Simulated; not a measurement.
## Run report: CoN, geometry relaxation (part 2 of 2)

CoN (Fm-3m, 4 atoms in the cell); DFT with r2SCAN, PAW plane waves, spin-polarised; cutoff 500 eV, 7×7×7 k-mesh, Fermi–Dirac smearing of 0.0109 eV, collinear spins. The structure is a generated one, with these elements put on the sites of a known structure type; it need not be a known phase.

Geometry of the input (Å; fractional positions):
```
4.0904  2.0452  2.0452
2.0452  4.0904  2.0452
2.0452  2.0452  4.0904
Co 0.0000  0.0000  0.0000
Co 0.5000  0.5000  0.5000
N  0.2500  0.2500  0.2500
N  0.7500  0.7500  0.7500
```

**What the program printed, continued**
```
relax step   4: F+E_penalty+E_count = -11031.41513849 eV  Δ(F+E_penalty+E_count) = -1.094e-3 eV  max|allowed force component| = 4.870e-28 eV/Å  Δτ_max = 0.0000 Å  P = -0.010 GPa  Ω = 31.379 Å³  energy of the carried Pulay correction = +3.702e-3 eV  (7 SCF iters, dr2 threshold 4.00e-7 eV, accepted)
Basis set: ecut = 500 eV, 803 PW (Γ), FFT grids on a1−a2, a2, −a2+a3, exchange–correlation on 96×144×96 points (64 copies of the dense FFT grid, shifted against one another)
Initial wavefunctions: pseudopotential atomic-orbital guess (no wavefunctions were taken with the density)
preconditioner: auto → Kerker (q_TF=auto, 2.886 Å⁻¹)  [metal: Δε(μ)=0.011 eV  Ē_g=11.566 eV  σ=0.011 eV  W_gap=0.24  n_scr=16 (ndim 8)  ℏωp=35.1 eV  f_vac=0.000  D(μ)=4.03/eV (n_scr^D=60)]
spin=Collinear: Kerker preconditioning applied to the charge; magnetization (m = ρ↑ − ρ↓) channel mixes plain (no charge-response kernel on spin).
SCF 6 converged in 7 iterations: F = -11031.411896 eV  dr2 = 1.13e-11
relax step   5: F+E_penalty+E_count = -11031.41189619 eV  Δ(F+E_penalty+E_count) = +3.242e-3 eV  max|allowed force component| = 9.288e-28 eV/Å  Δτ_max = 0.0000 Å  P = -0.066 GPa  Ω = 31.379 Å³  stress off target by 6.86e-2 GPa  SCF on the basis re-selected at this cell (its energy is not comparable with the rows above)  (7 SCF iters)
basis re-selected at this cell: Δ(F+E_penalty+E_count) = +3.242e-3 eV, ΔP = -0.056 GPa vs the last step (what re-selecting the basis moved, of the pressure what is left beyond the Pulay correction that the steps carried, after the strain that the cell walked since its last selection, with what the two solves' SCF thresholds leave and, on support functions, any second-order correction that the steps lacked; it is no measure of the basis error at this ecutwfc). The dense FFT grid was sized anew with the basis: this SCF ran on 24×36×24 points, the steps before it on 24×40×24, so part of this shift can come from that change (see relax.cell in the input reference). This SCF's stress stands 6.86e-2 GPa from its target on what of the cell is left free (relax.cell.stress_tol is 5.00e-2 GPa) and its largest allowed force component is 9.29e-28 eV/Å (relax.f_tol is 1.00e-2 eV/Å): not within both, so this SCF does not close the relaxation
Crystal: 4 atoms, lattice volume = 31.373 Å³
preconditioner: auto → Kerker (q_TF=auto, 2.887 Å⁻¹)  [metal: Δε(μ)=0.004 eV  Ē_g=11.574 eV  σ=0.011 eV  W_gap=0.08  n_scr=16 (ndim 8)  ℏωp=35.1 eV  f_vac=0.000  D(μ)=4.01/eV (n_scr^D=60)]
spin=Collinear: Kerker preconditioning applied to the charge; magnetization (m = ρ↑ − ρ↓) channel mixes plain (no charge-response kernel on spin).
SCF 7 converged in 5 iterations: F = -11031.411906 eV  dr2 = 6.35e-9
relax step   6: F+E_penalty+E_count = -11031.41190612 eV  Δ(F+E_penalty+E_count) = -9.925e-6 eV  max|allowed force component| = 1.630e-28 eV/Å  Δτ_max = 0.0000 Å  P = -0.002 GPa  Ω = 31.373 Å³  energy of the carried Pulay correction = +8.605e-6 eV  (5 SCF iters, dr2 threshold 1.18e-8 eV, accepted)
iter 1 solved again at ethr=1.44e-8 eV; its pass at ethr=3.10e-3 eV (dr2=6.31e-6 eV) is discarded
SCF iter   1: F=—  HF=-11031.411882 eV  |F-HF|=—  |Δ(HF+E_count)|=         —  Δρ=2.40e-6 (↑2.40e-6 ↓2.40e-6)  dr2=5.37e-9  dr2_τ=3.64e-10  dr2_m=0.00e0  M=0.000 μB ∫|m|=0.000 μB  β_m=0.30  ethr=1.44e-8  ⟨swp⟩=4.0  Hψ=9141  notcnv=0
preconditioner: auto → Kerker (q_TF=auto, 2.887 Å⁻¹)  [metal: Δε(μ)=0.004 eV  Ē_g=11.574 eV  σ=0.011 eV  W_gap=0.08  n_scr=16 (ndim 8)  ℏωp=35.1 eV  f_vac=0.000  D(μ)=4.02/eV (n_scr^D=60)]
spin=Collinear: Kerker preconditioning applied to the charge; magnetization (m = ρ↑ − ρ↓) channel mixes plain (no charge-response kernel on spin).
SCF iter   2: F=—  HF=-11031.411883 eV  |F-HF|=—  |Δ(HF+E_count)|=   1.52e-6  Δρ=1.84e-6 (↑1.84e-6 ↓1.84e-6)  dr2=3.21e-9  dr2_τ=5.22e-11  dr2_m=0.00e0  M=0.000 μB ∫|m|=0.000 μB  β_m=0.65  ethr=1.22e-11  ⟨swp⟩=2.4  Hψ=2041  notcnv=0
SCF iter   3: F=—  HF=-11031.411883 eV  |F-HF|=—  |Δ(HF+E_count)|=  1.95e-10  Δρ=2.04e-6 (↑2.04e-6 ↓2.04e-6)  dr2=3.95e-9  dr2_τ=9.60e-11  dr2_m=0.00e0  M=0.000 μB ∫|m|=0.000 μB  β_m=0.51  ethr=7.29e-12  ⟨swp⟩=2.0  Hψ=1892  notcnv=0
SCF iter   4: F=—  HF=-11031.411883 eV  |F-HF|=—  |Δ(HF+E_count)|=  3.00e-10  Δρ=1.08e-6 (↑1.08e-6 ↓1.08e-6)  dr2=1.13e-9  dr2_τ=1.18e-11  dr2_m=0.00e0  M=0.000 μB ∫|m|=0.000 μB  β_m=0.75  ethr=7.29e-12  ⟨swp⟩=1.0  Hψ=1276  notcnv=0
SCF iter   5: F=—  HF=-11031.411883 eV  |F-HF|=—  |Δ(HF+E_count)|=  1.27e-10  Δρ=2.83e-7 (↑2.83e-7 ↓2.83e-7)  dr2=6.97e-11  dr2_τ=5.84e-13  dr2_m=0.00e0  M=0.000 μB ∫|m|=0.000 μB  β_m=0.81  ethr=2.56e-12  ⟨swp⟩=1.3  Hψ=1288  notcnv=0
SCF iter   6: F=-11031.411883 eV  HF=-11031.411883 eV  |F-HF|=1.82e-12  |Δ(HF+E_count)|=  5.46e-12  Δρ=3.26e-8 (↑3.26e-8 ↓3.26e-8)  dr2=1.10e-12  dr2_τ=7.53e-14  dr2_m=0.00e0  M=0.000 μB ∫|m|=0.000 μB  ethr=1.00e-12  ⟨swp⟩=5.5  Hψ=4952  notcnv=0
SCF 8 converged in 6 iterations: F = -11031.411883 eV  dr2 = 1.10e-12
relax step   7: F+E_penalty+E_count = -11031.41188309 eV  Δ(F+E_penalty+E_count) = +2.302e-5 eV  max|allowed force component| = 1.802e-28 eV/Å  Δτ_max = 0.0000 Å  P = -0.001 GPa  Ω = 31.373 Å³  stress off target by 2.58e-3 GPa  SCF on the basis re-selected at this cell (its energy is not comparable with the rows above)  (6 SCF iters)
```

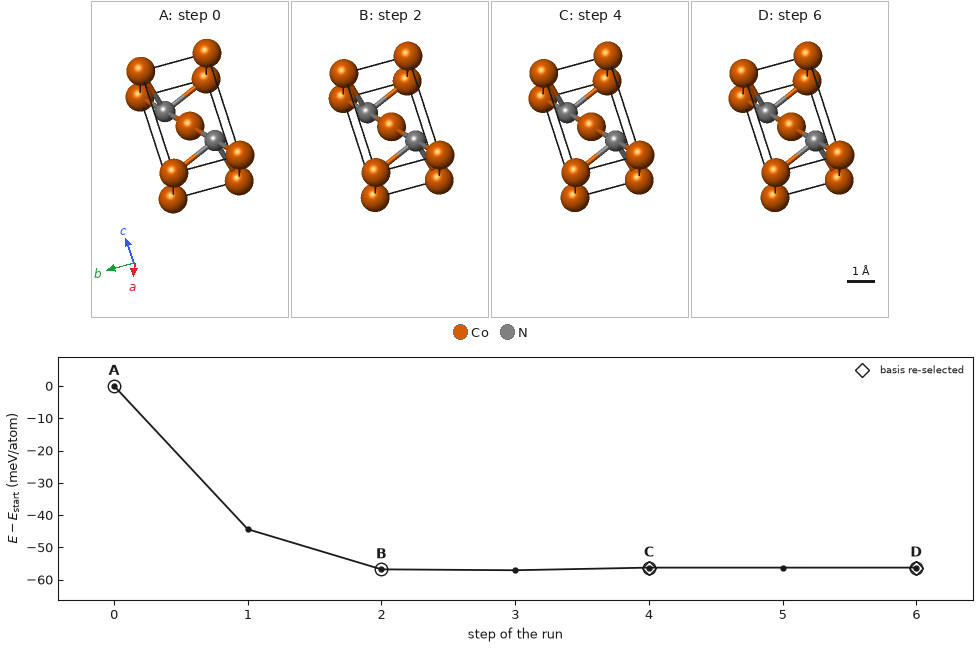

Figure 1. Frames of the relaxation (ball-and-stick view of the reduced cell, seen at an oblique angle) above the curves, on which the letters mark them (the first geometry is step 0 here and step 1 in the log).

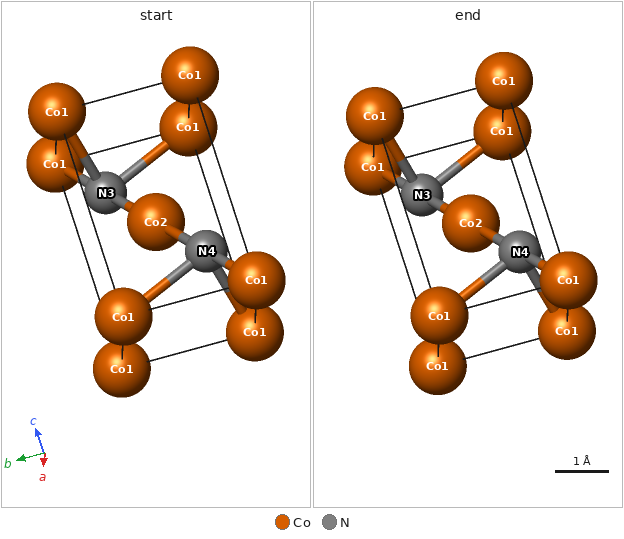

Figure 2. Before (left) and after (right) the relaxation, at one scale (ball-and-stick view of the reduced cell, seen at an oblique angle). Over 4 geometry steps the energy falls by 56.3 meV per atom. All forces vanish by symmetry, so only the cell relaxes. Pressure: −23.42 GPa at the start and 0.00 GPa at the end. The basis was re-selected once at an unchanged geometry, which shifts the energy a little without any move. No atom moves by more than 0.005 Å relative to the cell. The volume changes by −8.3 %, with a = b 2.892 → 2.807 Å (−2.9 %), c 5.010 → 4.874 Å (−2.7 %). Distances before and after: Co1–N3 2.045 → 1.987 Å. The space group stays Fm-3m (No. 225). The energy change given includes the shifts at the re-selections in mid-walk, which come without any move. A last SCF at the same geometry on a re-selected plane-wave basis shifts the energy by +0.0 meV per atom. (Atoms are counted from 1 in the order of the input.)

```
basis re-selected at this cell: Δ(F+E_penalty+E_count) = +2.302e-5 eV, ΔP = +0.001 GPa vs the last step (what re-selecting the basis moved, of the pressure what is left beyond the Pulay correction that the steps carried, after the strain that the cell walked since its last selection, with what the two solves' SCF thresholds leave and, on support functions, any second-order correction that the steps lacked; it is no measure of the basis error at this ecutwfc). This SCF's stress stands 2.58e-3 GPa from its target on what of the cell is left free (relax.cell.stress_tol is 5.00e-2 GPa) and its largest allowed force component is 1.80e-28 eV/Å (relax.f_tol is 1.00e-2 eV/Å): within both
SCF converged after 6 iterations
Magnetization: 0.0000 μB (22.0000 up, 22.0000 down)
Absolute magnetization: 0.0000 μB (∫|ρ↑−ρ↓|)
Spin contamination: 0.0000 ħ² per cell (⟨S²⟩ above its minimum at these occupations)
Per-site moments (μB) at R_I (Å): [(0.0, 0.8195732981261263), (0.0, 0.8195732981261262), (0.0, 0.8195732981261263), (0.0, 0.8195732981261262)]
Free energy (F): -11031.411883 eV
Harris-Foulkes:  -11031.411883 eV  (|F-HF|=1.82e-12)
Internal energy: -11031.410343 eV  (E = F + TS)
E sigma→0 (E₀):  -11031.411113 eV
Entropy (-TS):   -0.001540 eV (-0.385 meV/atom)
Fermi energy:    17.554445 eV
--- Per-component energies (eV) ---
  E_band       = -490.419962
  E_kinetic    = 1167.719310
  E_local      = -6134.491109  (includes V_loc(G=0)·N_el)
  E_nonlocal   = 1010.303999
  E_hartree    = 2552.419108
  E_xc         = -433.577488
  E_vxc        = -625.768043  (∫ρ·V_xc dr)
  E_paw        = -3304.894584  (= ΣΔE_a)
  E_vpaw       = -1050.868528  (= ΣTr[D̂ρ^β])
  E_aug_tail   = 0.000195  (compensation charges beyond the density's cutoff)
  E_vtau       = 37.845986  (kinetic-family band-sum trace: ∫τ·v_τ [+ j·A + Jᵃ·Aᵃ] dr)
  E_ewald      = -5888.240233
  E_core_change = -0.649542  (= ΣΔE_core)
  E_smearing   = -0.001540  (= −TS)
  E_closure    = -0.000000  (closes the sum)
  Σ components = -11031.411883   (vs F -11031.411883, Δ=0.00e0)
--- Forces (eV/Å), atoms counted from 1 ---
  atom   1  Co    -0.00000000    -0.00000000     0.00000000
  atom   2  Co    -0.00000000    -0.00000000    -0.00000000
  atom   3  N      0.00000000     0.00000000     0.00000000
  atom   4  N      0.00000000     0.00000000     0.00000000
  max |Σ_I F_I| component: 1.03e-28 eV/Å
--- Stress (GPa, compression-positive) ---
       -0.000905      -0.000838      -0.000838
       -0.000838      -0.000905      -0.000838
       -0.000838      -0.000838      -0.000905
  P = ⅓ Tr σ = -0.0009 GPa (-0.009 kbar)
--- Band table (eV; the first three rows and the last of 88) ---
  k-point 0 ↑: bands = ["-81.0072", "-80.9964", "-42.9331", "-42.8500", "-42.8500", "-42.8383", "-42.8383", "-42.8342", "-1.2265", "1.8037", "8.7207", "12.1884", "12.1884", "15.1834", "15.1954", "15.1954", "16.3740", "16.3740", "16.5114", "16.5114", "16.6423", "16.6677", "16.6677", "17.4186", "21.8231", "21.8231", "25.8172", "26.2775", "33.7927"]
  k-point 1 ↑: bands = ["-81.0052", "-80.9956", "-42.9259", "-42.8636", "-42.8533", "-42.8529", "-42.8423", "-42.8369", "-0.8400", "1.8284", "9.1905", "12.0287", "12.3225", "13.9070", "14.5055", "14.6540", "15.2329", "16.0670", "16.4481", "16.4900", "16.9429", "17.3229", "17.7054", "18.7610", "20.5920", "21.4585", "26.8392", "27.6785", "32.5711"]
  k-point 2 ↑: bands = ["-81.0007", "-80.9940", "-42.9072", "-42.8937", "-42.8872", "-42.8591", "-42.8517", "-42.8456", "0.1716", "1.9174", "10.2471", "11.4617", "11.6454", "12.6082", "13.3130", "13.7645", "15.3439", "16.3810", "16.4026", "16.4089", "17.2329", "17.3466", "18.6696", "18.9398", "20.2793", "20.6888", "28.6314", "29.3994", "31.7659"]
  k-point 43 ↓: bands = ["-81.0007", "-81.0001", "-42.8895", "-42.8828", "-42.8581", "-42.8516", "-42.8496", "-42.8437", "0.1658", "0.3831", "11.4232", "11.6451", "12.9191", "13.0525", "13.3143", "13.7671", "15.3522", "15.7346", "16.3831", "16.4714", "17.2294", "17.4227", "18.6155", "18.6640", "20.2748", "21.1730", "28.5271", "28.6446", "32.2612"]
--- Relaxed structure (5 steps of the walk, 5 accepted, 2 SCFs on fresh bases) ---
  F+E_penalty+E_count = -11031.41188309 eV   max|allowed force component| = 1.802e-28 eV/Å   (the final SCF, on the basis selected at the relaxed cell)
  cell:  # Å, volume = 31.3725 Å³
    - [3.977018242959499, 1.9918414407223521, 1.9918414407223521]
    - [1.9918414407223521, 3.977018242959499, 1.9918414407223521]
    - [1.9918414407223521, 1.9918414407223521, 3.977018242959499]
  atoms:
    - { symbol: Co, position: [-1.231661598916334e-34, 9.76194506697102e-34, -1.2014371505208259e-33] }
    - { symbol: Co, position: [0.5, 0.5, 0.5000000000000002] }
    - { symbol: N, position: [0.25, 0.25, 0.2500000000000001] }
    - { symbol: N, position: [0.7499999999999999, 0.7499999999999999, 0.7500000000000004] }
```

**Trajectory as extended XYZ (Å, eV, eV/Å), 7 frames, from step=1 to step=7**
```
4
Lattice="4.0904 2.0452 2.0452 2.0452 4.0904 2.0452 2.0452 2.0452 4.0904" Properties=species:S:1:pos:R:3:forces:R:3 step=1 energy=-11031.18687 pressure_GPa=-23.42
Co    0.0000    0.0000    0.0000    0.0000   0.0000   0.0000
Co    4.0904    4.0904    4.0904    0.0000   0.0000   0.0000
N     2.0452    2.0452    2.0452    0.0000   0.0000   0.0000
N     6.1356    6.1356    6.1356    0.0000   0.0000   0.0000
4
Lattice="4.0298 2.0177 2.0177 2.0177 4.0298 2.0177 2.0177 2.0177 4.0298" Properties=species:S:1:pos:R:3:forces:R:3 step=2 energy=-11031.36433 pressure_GPa=-11.92
Co    0.0000    0.0000    0.0000    0.0000   0.0000   0.0000
Co    4.0326    4.0326    4.0326    0.0000   0.0000   0.0000
N     2.0163    2.0163    2.0163    0.0000   0.0000   0.0000
N     6.0489    6.0489    6.0489    0.0000   0.0000   0.0000
4
Lattice="3.9694 1.9888 1.9888 1.9888 3.9694 1.9888 1.9888 1.9888 3.9694" Properties=species:S:1:pos:R:3:forces:R:3 step=3 energy=-11031.41404 pressure_GPa=2.16
Co    0.0000    0.0000    0.0000    0.0000   0.0000   0.0000
Co    3.9735    3.9735    3.9735    0.0000   0.0000   0.0000
N     1.9868    1.9868    1.9868    0.0000   0.0000   0.0000
N     5.9603    5.9603    5.9603    0.0000   0.0000   0.0000
4
Lattice="3.9773 1.9920 1.9920 1.9920 3.9773 1.9920 1.9920 1.9920 3.9773" Properties=species:S:1:pos:R:3:forces:R:3 step=4 energy=-11031.41514 pressure_GPa=-0.01
Co    0.0000    0.0000    0.0000    0.0000   0.0000   0.0000
Co    3.9806    3.9806    3.9806    0.0000   0.0000   0.0000
N     1.9903    1.9903    1.9903    0.0000   0.0000   0.0000
N     5.9709    5.9709    5.9709    0.0000   0.0000   0.0000
4
Lattice="3.9773 1.9920 1.9920 1.9920 3.9773 1.9920 1.9920 1.9920 3.9773" Properties=species:S:1:pos:R:3:forces:R:3 step=5 energy=-11031.41190 pressure_GPa=-0.07
Co    0.0000    0.0000    0.0000    0.0000   0.0000   0.0000
Co    3.9806    3.9806    3.9806    0.0000   0.0000   0.0000
N     1.9903    1.9903    1.9903    0.0000   0.0000   0.0000
N     5.9709    5.9709    5.9709    0.0000   0.0000   0.0000
4
Lattice="3.9770 1.9918 1.9918 1.9918 3.9770 1.9918 1.9918 1.9918 3.9770" Properties=species:S:1:pos:R:3:forces:R:3 step=6 energy=-11031.41191 pressure_GPa=-0.00
Co    0.0000    0.0000    0.0000    0.0000   0.0000   0.0000
Co    3.9804    3.9804    3.9804    0.0000   0.0000   0.0000
N     1.9902    1.9902    1.9902    0.0000   0.0000   0.0000
N     5.9705    5.9705    5.9705    0.0000   0.0000   0.0000
4
Lattice="3.9770 1.9918 1.9918 1.9918 3.9770 1.9918 1.9918 1.9918 3.9770" Properties=species:S:1:pos:R:3:forces:R:3 step=7 energy=-11031.41188 pressure_GPa=-0.00
Co    0.0000    0.0000    0.0000    0.0000   0.0000   0.0000
Co    3.9804    3.9804    3.9804    0.0000   0.0000   0.0000
N     1.9902    1.9902    1.9902    0.0000   0.0000   0.0000
N     5.9705    5.9705    5.9705    0.0000   0.0000   0.0000
```

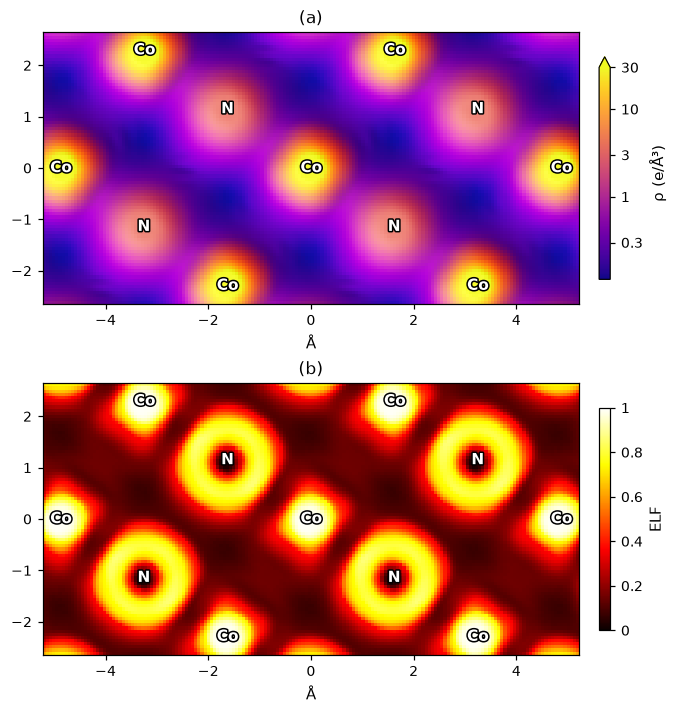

Figure 3. (a) valence electron density; (b) electron localisation function on the (11̄0) plane of the calculation cell. The section cuts through Co and N sites. Co–N (1.99 Å): ρ at the midpoint is about 0.64 e/Å³; the ELF is about 0.25 at the midpoint; a polar contact without a shared pair, in a metal. Away from the nuclei the density in this plane falls to 0.11 e/Å³ at its lowest. The strong features right at Co lie inside the PAW spheres (semicore, d or f shells) and say nothing about bonding. In a PAW calculation such maps are meaningful between the atoms, not at the nuclei.

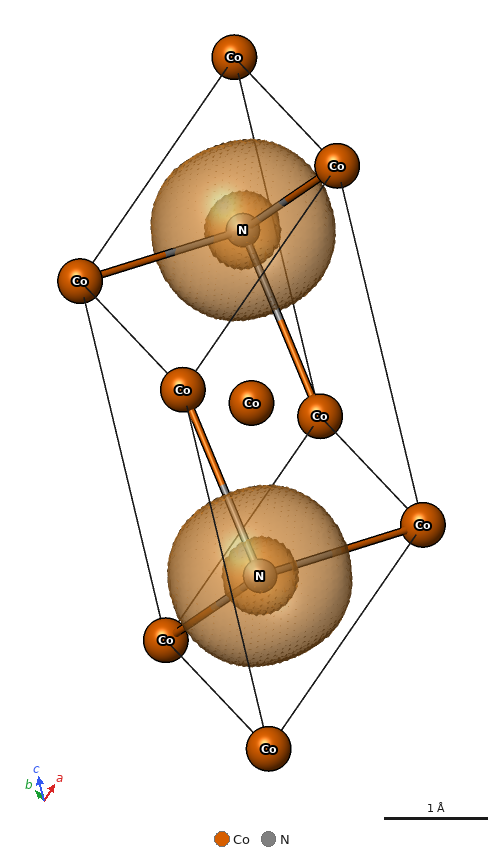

Figure 4. Isosurface of the ELF at 0.6 (orange), seen slightly off an axis. Only the valence region is drawn (cores and ρ < 0.01 e/Å³ removed). Sticks mark near contacts. The outline is the calculation cell. Along the contacts the grid gives the following. Co–N (1.99 Å): the ELF is about 0.25 at the midpoint (no shared pair; the contact is polar).

**Summary**

| quantity | value |
| --- | --- |
| outcome | converged |
| space group (tolerance 0.01 Å) | Fm-3m (225) |
| electrons treated | 44 |
| free energy | −11031.4119 eV |
| Fermi energy | 17.554 eV |
| net moment of the cell | 0.00 μB |
| integrated absolute moment | 0.00 μB |
| pressure | 0.00 GPa |
| final volume | 31.37 Å³ |
| largest force (length of the vector) at the end | under 0.001 eV/Å |
| final cell | a = 4.874 Å, b = 4.874 Å, c = 4.874 Å, α = 33.48°, β = 33.48°, γ = 33.48° |
| hardware | 1 thread of AMD EPYC (Zen 5), 128 GiB of memory available, shared host |
| wall time | 27 s |
| peak memory | 0.55 GiB |

**Notes**

Warnings of the run: spin is on but no starting moments are given.
